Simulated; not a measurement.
## Geometry relaxation, with input and output: WSi₂

The run: geometry relaxation of WSi₂ (6 atoms in the cell). Method and program: DFT r2SCAN, scalar-relativistic, plane waves, PAW, no spin polarisation.

The structure was made by swapping elements on the sites of another compound; it need not be a known phase. It belongs to a series of runs on one base structure; here: cubic Laves (C15) type (Fd-3m, No. 227). Figures and captions count atoms from 1; the log counts them from 0 in places.

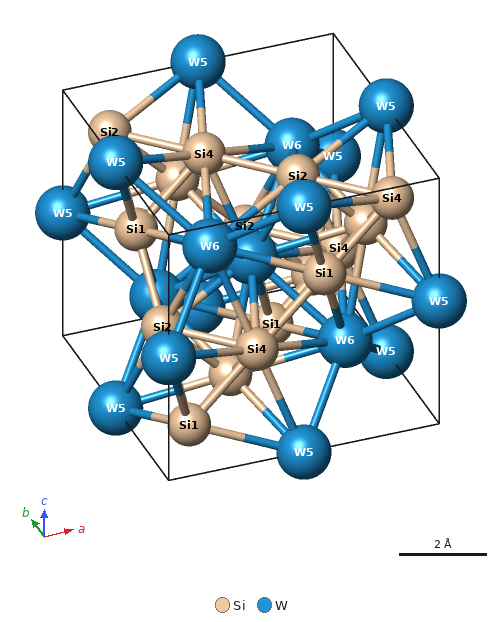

**Figure 1.** The starting structure (ball-and-stick view of the cell 4 times as large as that of the calculation, set on its symmetry axes, seen at an oblique angle; atoms are numbered from 1 in the order of the input).

**Results in brief**

```csv
quantity,value
outcome,converged
space group (tolerance 0.01 Å),Fd-3m (227)
electrons treated,44
free energy,−23347.5268 eV
Fermi energy,18.191 eV
gap on the k-point mesh,none (metallic)
pressure,−0.01 GPa
final volume,77.18 Å³
largest force (length of the vector) at the end,under 0.001 eV/Å
final cell,"a = 4.779 Å, b = 4.779 Å, c = 4.779 Å, α = 60.00°, β = 60.00°, γ = 60.00°"
hardware,"1 thread of Arm Neoverse V2, 24 GiB of memory available, shared host"
wall time,36 s
peak memory,0.61 GiB
```

Spin–orbit coupling is left out, which matters for W.

**Input**
```yaml
crystal:
  lattice:
    - [0.0, 3.3776669395, 3.3776669395]
    - [3.3776669395, 0.0, 3.3776669395]
    - [3.3776669395, 3.3776669395, 0.0]
  atoms:
    - { symbol: Si, position: [0.125, 0.125, 0.125] }
    - { symbol: Si, position: [0.625, 0.125, 0.125] }
    - { symbol: Si, position: [0.125, 0.125, 0.625] }
    - { symbol: Si, position: [0.125, 0.625, 0.125] }
    - { symbol: W, position: [0.5, 0.5, 0.5] }
    - { symbol: W, position: [0.75, 0.75, 0.75] }
basis:
  ecutwfc: 500
kpoints:
  mp_grid: { grid: [10, 10, 10] }
hamiltonian:
  xc: r2scan
scf:
  occupations: { method: gaussian, width: 0.1 }
output:
  forces: true
  stress: true
  eigenvalues: true
relax:
  adjacent_minimum: "off"
  f_tol: 0.01
  max_steps: 80
  cell: { stress_tol: 0.05 }
```

Command:
```bash
dft run input.yaml --threads 1 --pin off --max-ram 3072MiB --backend cpu --events-out ev --progress --plain --runs-dir out
```

**Log**
```
Engine: dft, aarch64-unknown-linux-gnu
Pseudopotentials: kind: paw
Pseudopotential: Si, paw, valence charge 4, recommended cutoff 500 eV (meta_gga), Si.paw
Pseudopotential: W, paw, valence charge 14, recommended cutoff 500 eV (meta_gga), W.paw
Functional definition: r2SCAN
  parameter k0 = 0.174
  parameter k1 = 0.065
  parameter a1 = 4.9479
  exchange = r2scan_x(k0 = k0, k1 = k1, a1 = a1)
  correlation = r2scan_c
Crystal: 6 atoms, lattice volume = 77.069 Å³
Basis set: ecut = 500 eV, 1917 PW (Γ), exchange–correlation on 144×144×144 points (64 copies of the dense FFT grid, shifted against one another)
Bands: 28, of which v1, the nominal top of the filled ones, is band 22 counted from 1 (21 counted from 0)
Symmetry: 48 space group operations
Space group: Fd-3m (ITA 227), of the structure as read, at distance tolerance 4.3e-5 Å
k-points: 47 of 1000
Non-local potential: Si, projectors of the file, l = 0: 2, l = 1: 2, l = 2: 2
Non-local potential: W, projectors of the file, l = 0: 3, l = 1: 2, l = 2: 2, l = 3: 1
PAW form: soft (Blöchl's): semilocal exchange-correlation on the pseudo side does not see the compensation charge
PAW frozen core: Si, regenerated for the run's functional (the file was generated under x = pbe(κ = 0.804, μ = 0.2195149727645171), c = pbe(β = 0.06672455060314922))
PAW frozen core: W, regenerated for the run's functional (the file was generated under x = pbe(κ = 0.804, μ = 0.2195149727645171), c = pbe(β = 0.06672455060314922))
PAW one-centre angular grid: Si, 302 points (default); XC on 160 Gauss nodes
PAW one-centre angular grid: W, 590 points (default); XC on 160 Gauss nodes
Initial density: superposition of atomic densities (neutral atoms: chi_scale 0, normalization atom), corrected by the library's trained network
Initial wavefunctions: pseudopotential atomic-orbital guess
Functional: x = r2scan, c = r2scan; τ floored in thin density (d = 2e-4 eV/Å³)
SCF iter   1: F=—  HF=-23347.434010 eV  |F-HF|=—  |Δ(HF+E_count)|=         —  Δρ=1.15e-2  dr2=1.20e-1  dr2_τ=1.43e-1  ethr=1.77e-3  ⟨swp⟩=5.7  Hψ=6442  notcnv=0
preconditioner: auto → Kerker (q_TF=auto, 2.485 Å⁻¹)  [metal: Δε(μ)=0.070 eV  Ē_g=7.709 eV  σ=0.100 eV  W_gap=0.35  n_scr=14 (ndim 8)  ℏωp=22.4 eV  f_vac=0.000  D(μ)=3.07/eV (n_scr^D=26)]
SCF iter   2: F=—  HF=-23347.533023 eV  |F-HF|=—  |Δ(HF+E_count)|=   9.90e-2  Δρ=8.23e-3  dr2=4.45e-2  dr2_τ=6.61e-4  ethr=2.72e-4  ⟨swp⟩=2.9  Hψ=2536  notcnv=0  defer=48
SCF iter   3: F=—  HF=-23347.527671 eV  |F-HF|=—  |Δ(HF+E_count)|=   5.35e-3  Δρ=1.84e-3  dr2=4.85e-3  dr2_τ=1.71e-3  ethr=1.01e-4  ⟨swp⟩=1.6  Hψ=1639  notcnv=0  defer=48
SCF iter   4: F=—  HF=-23347.526722 eV  |F-HF|=—  |Δ(HF+E_count)|=   9.49e-4  Δρ=4.39e-4  dr2=1.13e-4  dr2_τ=1.26e-5  ethr=1.10e-5  ⟨swp⟩=2.1  Hψ=1704  notcnv=0  defer=48
SCF iter   5: F=—  HF=-23347.526678 eV  |F-HF|=—  |Δ(HF+E_count)|=   4.42e-5  Δρ=7.24e-5  dr2=3.19e-6  dr2_τ=5.58e-7  ethr=2.57e-7  ⟨swp⟩=2.1  Hψ=1932  notcnv=0  defer=48
SCF iter   6: F=—  HF=-23347.526677 eV  |F-HF|=—  |Δ(HF+E_count)|=   1.06e-6  Δρ=1.40e-5  dr2=8.81e-8  dr2_τ=7.34e-9  ethr=2.27e-10  ⟨swp⟩=8.6  Hψ=7344  notcnv=0
SCF iter   7: F=-23347.526677 eV  HF=-23347.526677 eV  |F-HF|=1.30e-9  |Δ(HF+E_count)|=   4.37e-8  Δρ=2.44e-6  dr2=2.34e-9  dr2_τ=7.99e-10  ethr=2.00e-10  ⟨swp⟩=2.0  Hψ=4772  notcnv=0
SCF 1 converged in 7 iterations: F = -23347.526677 eV  dr2 = 2.34e-9
  greatest PAW one-centre occupation: 0.999 electrons in one spin orbital (limit 2), on the W atom at site 5 (counted from 0), in its partial waves of l = 0
relax step   1: F+E_penalty+E_count = -23347.52667665 eV  Δ(F+E_penalty+E_count) = +0.000e0 eV  max|allowed force component| = 1.079e-17 eV/Å  Δτ_max = 0.0000 Å  P = +0.325 GPa  Ω = 77.069 Å³  (7 SCF iters, dr2 threshold 1.00e-7 eV, accepted)
Crystal: 6 atoms, lattice volume = 77.181 Å³
Initial density: handed on by an earlier stage of this run
Initial wavefunctions: those handed on with the density
iter 1 solved again at ethr=1.00e-8 eV; its pass at ethr=3.10e-3 eV (dr2=4.40e-6 eV) is discarded
SCF iter   1: F=—  HF=-23347.526667 eV  |F-HF|=—  |Δ(HF+E_count)|=         —  Δρ=7.15e-5  dr2=4.39e-6  dr2_τ=8.27e-5  ethr=1.00e-8  ⟨swp⟩=3.7  Hψ=7623  notcnv=0
preconditioner: auto → Kerker (q_TF=auto, 2.484 Å⁻¹)  [metal: Δε(μ)=0.013 eV  Ē_g=7.721 eV  σ=0.100 eV  W_gap=0.07  n_scr=14 (ndim 8)  ℏωp=22.4 eV  f_vac=0.000  D(μ)=2.82/eV (n_scr^D=14)]
SCF iter   2: F=—  HF=-23347.526759 eV  |F-HF|=—  |Δ(HF+E_count)|=   9.16e-5  Δρ=6.52e-5  dr2=5.78e-6  dr2_τ=4.53e-8  ethr=9.97e-9  ⟨swp⟩=2.0  Hψ=2364  notcnv=0
SCF iter   3: F=—  HF=-23347.526758 eV  |F-HF|=—  |Δ(HF+E_count)|=   9.84e-7  Δρ=2.74e-5  dr2=4.37e-7  dr2_τ=1.62e-7  ethr=9.97e-9  ⟨swp⟩=2.0  Hψ=1793  notcnv=0
SCF iter   4: F=-23347.526757 eV  HF=-23347.526758 eV  |F-HF|=1.51e-7  |Δ(HF+E_count)|=   6.74e-9  Δρ=1.06e-5  dr2=1.88e-7  dr2_τ=1.37e-8  ethr=5.99e-10  ⟨swp⟩=5.0  Hψ=4593  notcnv=0
SCF 2 converged in 4 iterations: F = -23347.526757 eV  dr2 = 1.88e-7
relax step   2: F+E_penalty+E_count = -23347.52675739 eV  Δ(F+E_penalty+E_count) = -8.074e-5 eV  max|allowed force component| = 1.018e-16 eV/Å  Δτ_max = 0.0000 Å  P = -0.009 GPa  Ω = 77.181 Å³  energy of the carried Pulay correction = -2.945e-5 eV  (4 SCF iters, dr2 threshold 2.64e-7 eV, accepted)
Initial wavefunctions: pseudopotential atomic-orbital guess (no wavefunctions were taken with the density)
iter 1 solved again at ethr=2.12e-7 eV; its pass at ethr=3.10e-3 eV (dr2=9.32e-5 eV) is discarded
SCF iter   1: F=—  HF=-23347.526797 eV  |F-HF|=—  |Δ(HF+E_count)|=         —  Δρ=1.19e-5  dr2=1.99e-7  dr2_τ=1.35e-8  ethr=2.12e-7  ⟨swp⟩=3.3  Hψ=9764  notcnv=0
SCF iter   2: F=—  HF=-23347.526800 eV  |F-HF|=—  |Δ(HF+E_count)|=   3.13e-6  Δρ=4.94e-6  dr2=1.76e-8  dr2_τ=7.78e-9  ethr=4.52e-10  ⟨swp⟩=2.4  Hψ=2028  notcnv=0
SCF iter   3: F=—  HF=-23347.526800 eV  |F-HF|=—  |Δ(HF+E_count)|=  5.97e-10  Δρ=1.72e-6  dr2=1.72e-9  dr2_τ=1.11e-10  ethr=4.01e-11  ⟨swp⟩=2.4  Hψ=1851  notcnv=0
SCF iter   4: F=-23347.526800 eV  HF=-23347.526800 eV  |F-HF|=3.64e-11  |Δ(HF+E_count)|=  7.64e-11  Δρ=2.54e-7  dr2=4.96e-11  dr2_τ=3.87e-12  ethr=1.00e-12  ⟨swp⟩=5.0  Hψ=6470  notcnv=0
SCF 3 converged in 4 iterations: F = -23347.526800 eV  dr2 = 4.96e-11
relax step   3: F+E_penalty+E_count = -23347.52680007 eV  Δ(F+E_penalty+E_count) = -4.268e-5 eV  max|allowed force component| = 8.943e-17 eV/Å  Δτ_max = 0.0000 Å  P = -0.009 GPa  Ω = 77.181 Å³  stress off target by 8.99e-3 GPa  SCF on the basis re-selected at this cell (its energy is not comparable with the rows above)  (4 SCF iters)
```

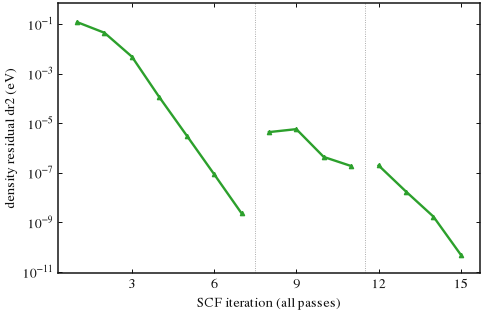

**Figure 2.** Convergence of the self-consistent field: density residual dr2 against the SCF iteration. The dotted lines part the SCF passes of the relaxation: geometry steps, rejected trials and re-solves on a re-selected basis. The passes take 7, 4 and 4 iterations.

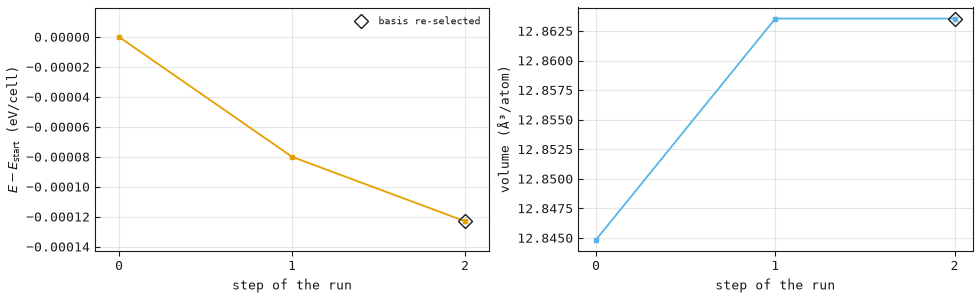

**Figure 3.** Progress of the relaxation, step by step (the first geometry is step 0 here and step 1 in the log). Over 1 geometry step the energy falls by 0.1 meV per cell of the calculation. All forces vanish by symmetry, so only the cell relaxes. Pressure: 0.32 GPa at the start and −0.01 GPa at the end. The atoms keep their places relative to the cell (all moves are under 0.005 Å). Cell: a = b = c 6.755 → 6.759 Å (0.0 %). Volume +0.1 %. The space group stays Fd-3m (No. 227). A last SCF at the same geometry on a re-selected plane-wave basis shifts the energy by next to nothing (0.0 meV per cell of the calculation).

```
basis re-selected at this cell: Δ(F+E_penalty+E_count) = -4.268e-5 eV, ΔP = -0.000 GPa vs the last step (what re-selecting the basis moved, of the pressure what is left beyond the Pulay correction that the steps carried, after the strain that the cell walked since its last selection, with what the two solves' SCF thresholds leave and, on support functions, any second-order correction that the steps lacked; it is no measure of the basis error at this ecutwfc). This SCF's stress stands 8.99e-3 GPa from its target on what of the cell is left free (relax.cell.stress_tol is 5.00e-2 GPa) and its largest allowed force component is 8.94e-17 eV/Å (relax.f_tol is 1.00e-2 eV/Å): within both
SCF converged after 4 iterations
Free energy (F): -23347.526800 eV
Harris-Foulkes:  -23347.526800 eV  (|F-HF|=3.64e-11)
Internal energy: -23347.512682 eV  (E = F + TS)
E sigma→0 (E₀):  -23347.519741 eV
Entropy (-TS):   -0.014118 eV (-2.353 meV/atom)
Fermi energy:    18.190561 eV
--- Per-component energies (eV) ---
  E_band       = -155.351923
  E_kinetic    = 1091.235078
  E_local      = -1788.894346  (includes V_loc(G=0)·N_el)
  E_nonlocal   = 96.506445
  E_hartree    = 711.325137
  E_xc         = -714.298367
  E_vxc        = -735.361249  (∫ρ·V_xc dr)
  E_paw        = -19264.772046  (= ΣΔE_a)
  E_vpaw       = -277.546637  (= ΣTr[D̂ρ^β])
  E_aug_tail   = -0.000082  (compensation charges beyond the density's cutoff)
  E_vtau       = 36.058890  (kinetic-family band-sum trace: ∫τ·v_τ [+ j·A + Jᵃ·Aᵃ] dr)
  E_ewald      = -3477.132873
  E_core_change = -1.481630  (= ΣΔE_core)
  E_smearing   = -0.014118  (= −TS)
  E_closure    = 0.000000  (closes the sum)
  Σ components = -23347.526800   (vs F -23347.526800, Δ=0.00e0)
--- Forces (eV/Å), atoms counted from 1 ---
  atom   1  Si     0.00000000     0.00000000     0.00000000
  atom   2  Si    -0.00000000    -0.00000000     0.00000000
  atom   3  Si     0.00000000    -0.00000000    -0.00000000
  atom   4  Si     0.00000000    -0.00000000    -0.00000000
  atom   5  W     -0.00000000    -0.00000000     0.00000000
  atom   6  W      0.00000000     0.00000000    -0.00000000
  max |Σ_I F_I| component: 1.85e-17 eV/Å
--- Stress (GPa, compression-positive) ---
       -0.008993       0.000000       0.000000
        0.000000      -0.008993       0.000000
        0.000000       0.000000      -0.008993
  P = ⅓ Tr σ = -0.0090 GPa (-0.090 kbar)
--- Band table (eV; the first three rows and the last of 47) ---
  k-point 0: bands = ["-58.2557", "-58.1981", "-22.0085", "-22.0085", "-22.0085", "-21.7420", "-21.7420", "-21.7420", "1.6405", "8.8591", "10.9512", "10.9512", "10.9512", "11.0642", "11.0642", "11.0642", "11.5455", "11.5455", "15.0461", "17.9718", "17.9718", "17.9718", "19.0767", "19.0767", "20.2989", "20.2989", "20.2989", "22.0520"]
  k-point 1: bands = ["-58.2546", "-58.1991", "-22.0117", "-22.0117", "-22.0084", "-21.7431", "-21.7388", "-21.7388", "1.7449", "8.4220", "10.3988", "10.4758", "10.4758", "11.2389", "11.2389", "11.8736", "12.0116", "12.0116", "15.4780", "17.7114", "17.9606", "17.9606", "18.9864", "18.9864", "19.8599", "19.9545", "19.9545", "22.1994"]
  k-point 2: bands = ["-58.2517", "-58.2021", "-22.0199", "-22.0199", "-22.0083", "-21.7455", "-21.7307", "-21.7307", "2.0495", "7.4954", "9.9186", "9.9812", "9.9812", "11.4359", "11.4359", "12.7611", "12.7611", "13.0054", "16.1908", "17.0488", "17.9649", "17.9649", "18.5505", "18.5505", "19.5279", "19.5279", "19.8680", "22.3142"]
  k-point 46: bands = ["-58.2269", "-58.2269", "-22.0724", "-22.0724", "-21.8787", "-21.8787", "-21.6811", "-21.6811", "4.5034", "4.5034", "8.1182", "8.1182", "11.6320", "11.6320", "12.9153", "12.9153", "14.7090", "14.7090", "15.6925", "15.6925", "17.1504", "17.1504", "19.1148", "19.1148", "19.8664", "19.8664", "20.8602", "20.8602"]
--- Relaxed structure (2 steps of the walk, 2 accepted, 1 SCFs on fresh bases) ---
  F+E_penalty+E_count = -23347.52680007 eV   max|allowed force component| = 8.943e-17 eV/Å   (the final SCF, on the basis selected at the relaxed cell)
  cell:  # Å, volume = 77.1813 Å³
    - [-9.553822561679232e-36, 3.3793051622531505, 3.3793051622531505]
    - [3.3793051622531505, -3.144799926552747e-35, 3.3793051622531505]
    - [3.3793051622531505, 3.3793051622531505, 3.582683460629712e-36]
  atoms:
    - { symbol: Si, position: [0.12499999999999999, 0.12499999999999999, 0.12499999999999999] }
    - { symbol: Si, position: [0.6249999999999998, 0.125, 0.125] }
    - { symbol: Si, position: [0.12499999999999999, 0.12499999999999999, 0.6249999999999998] }
    - { symbol: Si, position: [0.125, 0.6249999999999998, 0.125] }
    - { symbol: W, position: [0.49999999999999994, 0.49999999999999994, 0.49999999999999994] }
    - { symbol: W, position: [0.75, 0.75, 0.75] }
```

**Trajectory as extended XYZ (Å, eV, eV/Å), 3 frames, from step=1 to step=3**
```
6
Lattice="0.0000 3.3777 3.3777 3.3777 0.0000 3.3777 3.3777 3.3777 0.0000" Properties=species:S:1:pos:R:3:forces:R:3 step=1 energy=-23347.52668 pressure_GPa=0.32
Si    0.8444    0.8444    0.8444    0.0000   0.0000   0.0000
Si    0.8444    2.5332    2.5332    0.0000   0.0000   0.0000
Si    2.5332    2.5332    0.8444    0.0000   0.0000   0.0000
Si    2.5332    0.8444    2.5332    0.0000   0.0000   0.0000
W     3.3777    3.3777    3.3777    0.0000   0.0000   0.0000
W     5.0665    5.0665    5.0665    0.0000   0.0000   0.0000
6
Lattice="0.0000 3.3793 3.3793 3.3793 0.0000 3.3793 3.3793 3.3793 0.0000" Properties=species:S:1:pos:R:3:forces:R:3 step=2 energy=-23347.52676 pressure_GPa=-0.01
Si    0.8448    0.8448    0.8448    0.0000   0.0000   0.0000
Si    0.8448    2.5345    2.5345    0.0000   0.0000   0.0000
Si    2.5345    2.5345    0.8448    0.0000   0.0000   0.0000
Si    2.5345    0.8448    2.5345    0.0000   0.0000   0.0000
W     3.3793    3.3793    3.3793    0.0000   0.0000   0.0000
W     5.0690    5.0690    5.0690    0.0000   0.0000   0.0000
6
Lattice="0.0000 3.3793 3.3793 3.3793 0.0000 3.3793 3.3793 3.3793 0.0000" Properties=species:S:1:pos:R:3:forces:R:3 step=3 energy=-23347.52680 pressure_GPa=-0.01
Si    0.8448    0.8448    0.8448    0.0000   0.0000   0.0000
Si    0.8448    2.5345    2.5345    0.0000   0.0000   0.0000
Si    2.5345    2.5345    0.8448    0.0000   0.0000   0.0000
Si    2.5345    0.8448    2.5345    0.0000   0.0000   0.0000
W     3.3793    3.3793    3.3793    0.0000   0.0000   0.0000
W     5.0690    5.0690    5.0690    0.0000   0.0000   0.0000
```

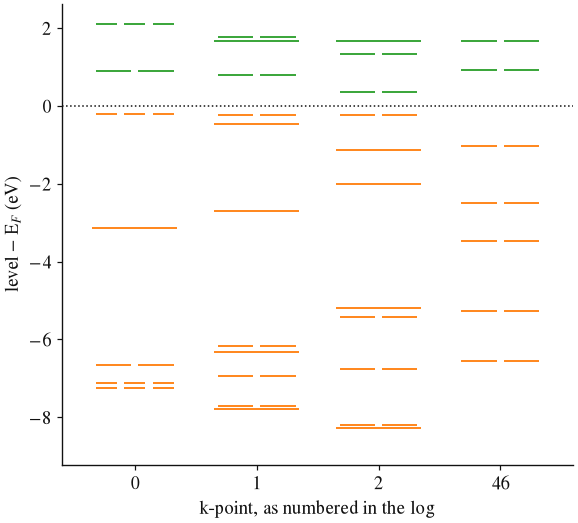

**Figure 4.** Kohn–Sham levels near the Fermi level (dotted) at the few k-points that the log prints; levels within 0.02 eV of each other stand side by side. The system is metallic on the full mesh.
